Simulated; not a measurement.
The calculation's input:

```
crystal:
  lattice:
    - [1.797545415, -6.2136000515, 0.0]
    - [1.797545415, 6.2136000515, 0.0]
    - [0.0, 0.0, 3.6046506719]
  atoms:
    - { symbol: Ga, position: [0.3293055841, 0.6706944159, 0.75] }
    - { symbol: Ga, position: [0.6706944159, 0.3293055841, 0.25] }
    - { symbol: As, position: [0.8805007859, 0.1194992141, 0.25] }
    - { symbol: As, position: [0.1194992141, 0.8805007859, 0.75] }
kpoints:
  mp_grid: { grid: [8, 8, 8] }
  band_path:
    path:
      - [0.0, 0.0, 0.0]
      - [-0.5, 0.5, 0.0]
      - [-0.27092248, 0.72907752, 0.0]
      - [0.27092248, 0.27092248, 0.0]
      - [0.0, 0.0, 0.5]
      - [0.27092248, 0.27092248, 0.5]
      - [-0.27092248, 0.72907752, 0.5]
      - [-0.5, 0.5, 0.5]
      - [0.0, 0.5, 0.0]
    npoints: 1
hamiltonian:
  xc: r2scan
  dispersion: rvv10
scf:
  occupations: { method: fermi_dirac, width: 0.03 }
  n_extra_bands: 5
output:
  forces: true
  stress: true
  eigenvalues: true
  write_density: true
  write_potential: true
  elf: true
  volumetric_format: npy
```

Launched as:

```sh
dft run input.yaml --threads 2 --pin off --max-ram 2211MiB --backend cpu --events-out ev --progress --plain --runs-dir out
```

Below, planes, directions and counts refer to the conventional cell (a = 3.60 Å, b = 12.43 Å, c = 3.60 Å, α = 90.00°, β = 90.00°, γ = 90.00°).

Space group Cmcm; a cell that goes back to a database of computed crystals (as listed there, or changed since), not necessarily the ambient phase; started from the TlCl-63 prototype, which need not be the ambient phase.

These are results of DFT, r2SCAN+rVV10, plane waves, PAW, not measurements.

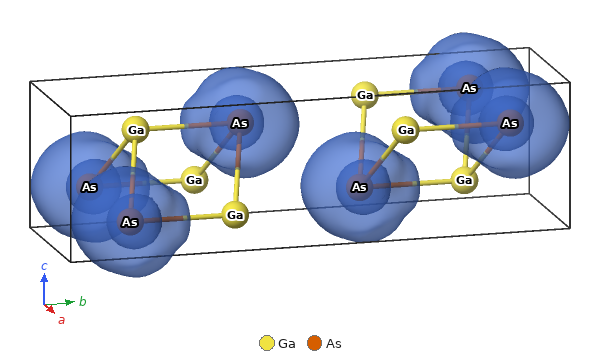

GaAs. Isosurface of the electron localisation function at 0.55 (blue), seen slightly off an axis. Core shells and regions of very low density are left out. Sticks mark near contacts.

Core electrons are frozen (PAW), and the valence fields are smoothed inside the atomic spheres.

Q: Identify the bonds, lone pairs and shells in this picture.

A: The ELF exceeds this value in four regions on As in which the atom's valence shell and bonds are merged, counted in one cell of 8 atoms. Regions shared between cells count once. Profiles from the grid: Ga–As (2.61 Å): the ELF peaks at about 0.70 in the valence shell of As, 1.2 Å from its nucleus, and is about 0.65 at the midpoint.

Time and hardware: the r2SCAN+rVV10 single point behind this (4 atoms in its input) took 69 s on 2 threads of AMD EPYC (Zen 3), with a peak memory of 1 GiB. The host was shared, so the time is rough. The program was a development build.
